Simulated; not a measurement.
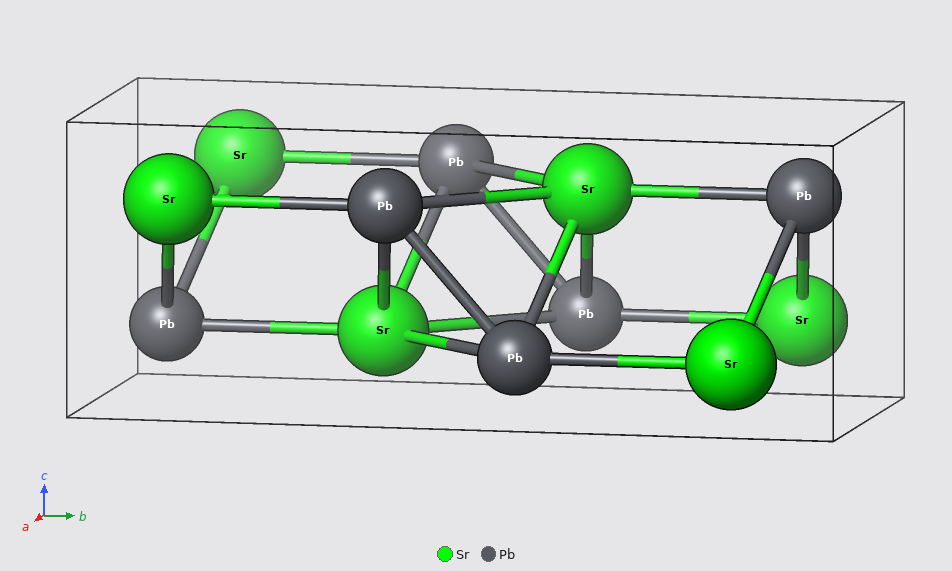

Drawn in the ball-and-stick manner and seen slightly off an axis. One conventional unit cell is framed, with atoms on its boundary repeated.

SrPb, space group Cmcm (No. 63), a = 5.123 Å, b = 12.403 Å, c = 4.711 Å, α = 90.00°, β = 90.00°, γ = 90.00°. The structure comes from a structure type known for this compound. Earlier steps of the study, as a rule a relaxation of our own, may have changed the cell and positions, so they can lie some per cent off the listed ones. It went into a calculation with the program.

This one geometry was computed with an electronic-structure code (DFT, plane waves, PAW) at five levels of theory: LDA, PBEsol, PBE, r2SCAN and PBE with spin-orbit coupling.

> Which level gives the highest pressure at this volume, and what does that say about its equilibrium volume?

Highest: PBE (0.0 GPa) and PBE with spin-orbit coupling (-0.2 GPa), which points to the largest equilibrium volume. Lowest, with the smallest volume: LDA (-2.9 GPa). Levels within 0.5 GPa of each other can't be told apart.

> How does the band gap change with the level of theory?

All levels give a metal.

> Collect the results in a table.

| level | cutoff (eV) | k-mesh of the run's cell | gap (eV) | pressure (GPa) |
| --- | --- | --- | --- | --- |
| LDA | 420 | 8×8×8 | metal | -2.9 |
| PBEsol | 420 | 8×8×8 | metal | -1.6 |
| PBE | 420 | 8×8×8 | metal | 0.0 |
| r2SCAN | 500 | 8×8×8 | metal | -0.8 |
| PBE with spin-orbit coupling | 420 | 8×8×8 | metal | -0.2 |

Gaps are taken on the k-mesh, the band path or extra points of each run.

Wall times with 4 atoms in the input: PBEsol single point, 8.1 s; LDA single point, 8.1 s; r2SCAN single point, 31 s; PBE single point, 60 s; PBE single point with spin-orbit coupling, 1.7 min. They ran on 2 threads of Intel Xeon 6975P-C (Granite Rapids). Launch command: `dft run input.yaml --threads 2 --pin off --max-ram 2662MiB --backend cpu --events-out ev --progress --plain --runs-dir out`. The times give a sense of scale, and aren't a controlled comparison. The hosts were shared, and the program was a development build.
